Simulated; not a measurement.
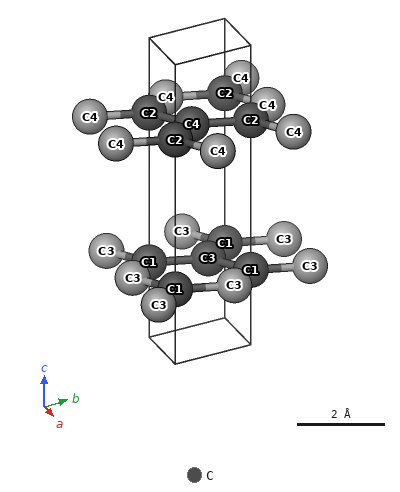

**Figure 1.** The input geometry (ball-and-stick view of the cell of the calculation, seen slightly off an axis; neighbours outside the cell are drawn fainter; atoms are numbered from 1 in the order of the input).

## Run report: C, single-point calculation

- system: C (P6₃/mmc, 4 atoms in the cell)
- method: DFT, PBEsol, all-electron LAPW, scalar-relativistic, no spin polarisation

Figures and captions count atoms from 1; the log counts them from 0 in places.

Output
```
LAPW: plane waves up to 12.292 Å⁻¹, error target 5.0e-4 eV per atom; small_component_spin mean_spin; C in spheres of 0.710 Å, 6 of its electrons in bands, Dirac shells [] (how accurate: hamiltonian.pseudopotentials.lapw.basis_error, Limitations)
Engine: dft, x86_64-unknown-linux-gnu
Pseudopotentials: kind: all_electron
Pseudopotential: C, LAPW, valence charge 6, lapw/all_electron/scalar/gaussian/C, Koelling and Harmon's equation, gaussian nucleus
Functional definition: PBEsol
  exchange = pbesol_x
  correlation = pbesol_c
Crystal: 4 atoms, lattice volume = 37.779 Å³
Basis set: ecut = 575.628871596022 eV, 1169 PW (Γ), exchange–correlation at level 2
Bands: 16, of which v1, the nominal top of the filled ones, is band 12 counted from 1 (11 counted from 0)
Symmetry: 24 space group operations
Space group: P63/mmc (ITA 194), of the structure as read, at distance tolerance 3.4e-5 Å
k-points: 81 of 1125
Non-local potential: C, projectors of the file, none
Initial density: superposition of atomic densities (chi_scale 0.1, normalization cell)
Initial wavefunctions: plane waves of lowest kinetic energy (no species holds an atomic orbital)
Functional: x = pbesol(κ = 0.804, μ = 0.12345679012345678), c = pbesol(β = 0.046)
iter 1 solved again at ethr=2.12e-2 eV; its pass at ethr=1.00e-1 eV (dr2=5.09e0 eV) is discarded
SCF iter   1: F=—  HF=-4132.977880 eV  |F-HF|=—  |Δ(HF+E_count)|=         —  Δρ=1.24e-1  dr2=5.12e0  ethr=2.12e-2  ⟨swp⟩=2.4  Hψ=8610  notcnv=0
preconditioner: auto → LDOS  [metal: Δε(μ)=0.004 eV  Ē_g=16.378 eV  σ=0.050 eV  W_gap=0.02  n_scr=4 (ndim 8)  ℏωp=24.2 eV  f_vac=0.018  D(μ)=0.21/eV (n_scr^D=2)  β→1.0]
iter 2 solved again at ethr=2.02e-3 eV; its pass at ethr=2.12e-2 eV (dr2=4.85e-1 eV) is discarded
SCF iter   2: F=—  HF=-4130.710087 eV  |F-HF|=—  |Δ(HF+E_count)|=    2.27e0  Δρ=3.68e-2  dr2=4.85e-1  ethr=2.02e-3  ⟨swp⟩=2.1  Hψ=7116  notcnv=0  defer=2
SCF iter   3: F=—  HF=-4130.497961 eV  |F-HF|=—  |Δ(HF+E_count)|=   2.12e-1  Δρ=1.15e-2  dr2=4.39e-2  ethr=2.02e-3  ⟨swp⟩=3.0  Hψ=4187  notcnv=0  defer=1
SCF iter   4: F=—  HF=-4130.484126 eV  |F-HF|=—  |Δ(HF+E_count)|=         —  Δρ=1.91e-3  dr2=4.36e-4  ethr=1.83e-4  ⟨swp⟩=2.6  Hψ=3316  notcnv=0
the basis was enlarged: its passes take 1.7 MiB over the memory plan, 4 of 4 planned eigensolver slots
SCF iter   5: F=—  HF=-4130.484383 eV  |F-HF|=—  |Δ(HF+E_count)|=   2.57e-4  Δρ=2.74e-4  dr2=9.51e-6  ethr=1.82e-6  ⟨swp⟩=2.6  Hψ=3091  notcnv=0
SCF iter   6: F=-4130.484389 eV  HF=-4130.484389 eV  |F-HF|=4.99e-8  |Δ(HF+E_count)|=   6.67e-6  Δρ=1.97e-5  dr2=4.79e-8  ethr=3.96e-8  ⟨swp⟩=3.0  Hψ=3159  notcnv=0
SCF 1 converged in 6 iterations: F = -4130.484389 eV  dr2 = 4.79e-8
SCF converged after 6 iterations
Free energy (F): -4130.484389 eV
Harris-Foulkes:  -4130.484389 eV  (|F-HF|=4.99e-8)
Internal energy: -4130.482987 eV  (E = F + TS)
E sigma→0 (E₀):  -4130.483688 eV
Entropy (-TS):   -0.001402 eV (-0.350 meV/atom)
Fermi energy:    6.370551 eV
--- Per-component energies (eV) ---
  E_band       = -2109.430339
  E_kinetic    = 4113.687128
  E_xc         = -570.518650
  E_electrostatic = -7673.651466  (all electrons and nuclei)
  E_smearing   = -0.001402  (= −TS)
  E_closure    = 0.000000  (closes the sum)
  E_atoms      = -4091.869433  (free atoms, spherical and without spin; not in F)
  Σ components = -4130.484389   (vs F -4130.484389, Δ=0.00e0)
  Basis errors (estimates in eV, not in F): energy 3.3e-4 per atom: plane waves 3.2e-4 (2.1e-4 summed), levels above the bands 1.3e-70, relativity 9.5e-9, radial functions 1.4e-5, core shells 0.0e0; eigenvalues (radial functions only) 9.4e-7; not estimated: angular momenta, meshes, grids; target (lapw.basis_error) 5.0e-4; muffin-tin radii C 0.710 Å
--- Forces (eV/Å), atoms counted from 1 ---
  atom   1  C     -0.00000000    -0.00000000     0.00000000
  atom   2  C      0.00000000     0.00000000    -0.00000000
  atom   3  C      0.00000000     0.00000000    -0.00000000
  atom   4  C     -0.00000000    -0.00000000     0.00000000
  max |Σ_I F_I| component: 3.70e-16 eV/Å
--- Stress (GPa, compression-positive) ---
       -0.082522      -0.000000      -0.000000
       -0.000000      -0.082522      -0.000000
       -0.000000      -0.000000       0.030873
  P = ⅓ Tr σ = -0.0447 GPa (-0.447 kbar)
--- Band table (eV; the first three rows and the last of 81) ---
  k-point 0: bands = ["-258.1488", "-258.1488", "-258.1164", "-258.1164", "-13.2472", "-13.0757", "-1.9736", "-0.6047", "3.3738", "3.3738", "3.3822", "3.3822", "9.9148", "14.7135", "14.7135", "14.7408"]
  k-point 1: bands = ["-258.1488", "-258.1488", "-258.1164", "-258.1164", "-13.2314", "-13.0927", "-1.8603", "-0.7582", "3.3746", "3.3746", "3.3814", "3.3814", "10.2974", "14.3529", "14.7160", "14.7160"]
  k-point 2: bands = ["-258.1488", "-258.1488", "-258.1164", "-258.1164", "-13.1895", "-13.1366", "-1.5497", "-1.1320", "3.3767", "3.3767", "3.3793", "3.3793", "11.3448", "12.8200", "14.7227", "14.7227"]
  k-point 80: bands = ["-258.1414", "-258.1414", "-258.1238", "-258.1238", "-6.1906", "-6.1721", "-6.1721", "-6.1591", "-4.2774", "-4.2774", "6.2349", "6.3765", "6.3765", "6.5054", "16.4547", "16.4547"]
```

This output came from the following input.

Input
```yaml
crystal:
  lattice:
    - [2.4589374437, 0.0, 0.0]
    - [-1.2294687219, 2.1295022926, 0.0]
    - [0.0, 0.0, 7.2147975549]
  atoms:
    - { symbol: C, position: [0.0, 0.0, 0.25] }
    - { symbol: C, position: [0.0, 0.0, 0.75] }
    - { symbol: C, position: [0.3333333333, 0.6666666667, 0.25] }
    - { symbol: C, position: [0.6666666667, 0.3333333333, 0.75] }
kpoints:
  mp_grid: { grid: [15, 15, 5] }
scf:
  occupations: { method: fermi_dirac, width: 0.05 }
hamiltonian:
  xc: pbesol
  pseudopotentials: { kind: all_electron, lapw: { basis_error: 0.0005 } }
output:
  forces: true
  stress: true
  eigenvalues: true
```

Command:
```bash
dft run input.yaml --threads 4 --pin off --max-ram 10240MiB --backend cpu --events-out ev --progress --plain --runs-dir out
```

Results in brief

- outcome: converged
- space group (tolerance 0.01 Å): P6₃/mmc (194)
- electrons in bands: 24
- free energy: −4130.4844 eV
- Fermi energy: 6.371 eV
- pressure: −0.04 GPa
- largest force (length of the vector): under 0.001 eV/Å
- hardware: 4 threads of Intel Xeon @ 2.50GHz (Skylake/Cascade Lake), 64 GiB of memory available, shared host
- wall time: 9.4 s (CPU time 34 s)
- peak memory: 0.54 GiB
